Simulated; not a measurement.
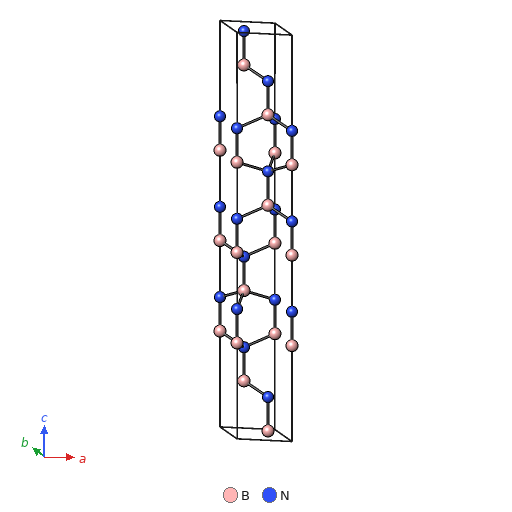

System: BN, space group R3m (No. 160) (cell built by us, not taken from a database). The picture shows the conventional cell.

Input file:
```
crystal:
  lattice:
    - [1.2786009711, 0.7382006149, 6.3169358975]
    - [-1.2786009711, 0.7382006149, 6.3169358975]
    - [0.0, -1.4764012297, 6.3169358975]
  atoms:
    - { symbol: B, position: [0.7641435804, 0.7641435804, 0.7641435804] }
    - { symbol: B, position: [0.5414551501, 0.5414551501, 0.5414551501] }
    - { symbol: B, position: [0.3193255842, 0.3193255842, 0.3193255842] }
    - { symbol: "N", position: [0.6806161852, 0.6806161852, 0.6806161852] }
    - { symbol: "N", position: [0.2358375276, 0.2358375276, 0.2358375276] }
    - { symbol: "N", position: [0.4586219725, 0.4586219725, 0.4586219725] }
basis:
  ecutwfc: 420
kpoints:
  mp_grid: { grid: [12, 12, 12] }
hamiltonian:
  xc: pbe
scf:
  occupations: { method: fixed }
output:
  eigenvalues: true
phonons:
  method: dfpt
  dielectric: true
  rigid_motions: translations
  eigenvectors: true
```

Run as:
```bash
dft run input.yaml --threads 1 --pin off --max-ram 2560MiB --backend cpu --events-out ev --progress --plain --runs-dir out
```

Computed with an electronic-structure code: optical phonons of an insulator on the approach to the zone centre along x, y and z with the field of polar modes, imaginary frequencies are negative; plane waves with PAW datasets. Level: PBE, no spin polarisation.

- wave cutoff: 420 eV
- k mesh: 12×12×12
- occupations: fixed
- pressure: 0 GPa

Predict the polar optical modes, transverse and longitudinal, for each direction of approach to the zone centre.

Along x the polar lines lie at 1012.9, 1036.2, 1260.5 cm⁻¹; along y the polar lines lie at 1012.9, 1036.2, 1260.5 cm⁻¹; along z the polar lines lie at 1036.2, 1251.5 cm⁻¹ (lines above 2 % of the strongest).

| at | frequency (cm⁻¹) | degeneracy | dipole strength ((D/Å)²/amu) |
| --- | --- | --- | --- |
| x | 412.1 | 1 | 0.001 |
| x | 412.1 | 1 | 0 |
| x | 419.2 | 1 | 0.001 |
| x | 419.2 | 1 | 0 |
| x | 777.9 | 1 | 0.037 |
| x | 783.5 | 1 | 0 |
| x | 960.8 | 1 | 0.028 |
| x | 960.9 | 1 | 0.001 |
| x | 981.2 | 1 | 0.199 |
| x | 981.5 | 1 | 0.006 |
| x | 1012.9 | 1 | 42.4 |
| x | 1036.2 | 1 | 39.5 |
| x | 1178.5 | 1 | 0.001 |
| x | 1186.0 | 1 | 0.082 |
| x | 1260.5 | 1 | 39.7 |
| y | 412.1 | 1 | 0.001 |
| y | 412.1 | 1 | 0 |
| y | 419.2 | 1 | 0.001 |
| y | 419.2 | 1 | 0 |
| y | 777.9 | 1 | 0.037 |
| y | 783.5 | 1 | 0 |
| y | 960.8 | 1 | 0.028 |
| y | 960.9 | 1 | 0.001 |
| y | 981.2 | 1 | 0.199 |
| y | 981.5 | 1 | 0.006 |
| y | 1012.9 | 1 | 42.4 |
| y | 1036.2 | 1 | 39.5 |
| y | 1178.5 | 1 | 0.001 |
| y | 1186.0 | 1 | 0.082 |
| y | 1260.5 | 1 | 39.7 |
| z | 412.1 | 2 | 0.002 |
| z | 419.2 | 2 | 0.002 |
| z | 778.1 | 1 | 0.007 |
| z | 783.5 | 1 | 0 |
| z | 960.8 | 2 | 0.056 |
| z | 981.2 | 2 | 0.399 |
| z | 1036.2 | 2 | 78.9 |
| z | 1178.5 | 1 | 0.005 |
| z | 1185.0 | 1 | 0.455 |
| z | 1251.5 | 1 | 42.1 |

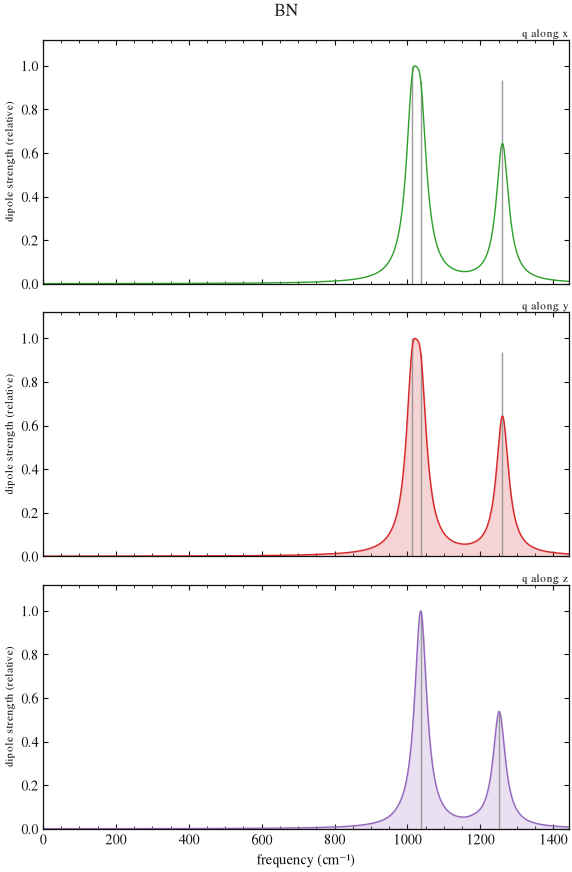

Lines are broadened by Lorentzians of 41 cm⁻¹ full width; each panel is scaled to its strongest line.

Time and hardware: the PBE phonon run behind this took 15 min (wall time) on one thread of Arm Neoverse V2, with a peak memory of 1.5 GiB. The host was shared with other jobs. The program was a development build.
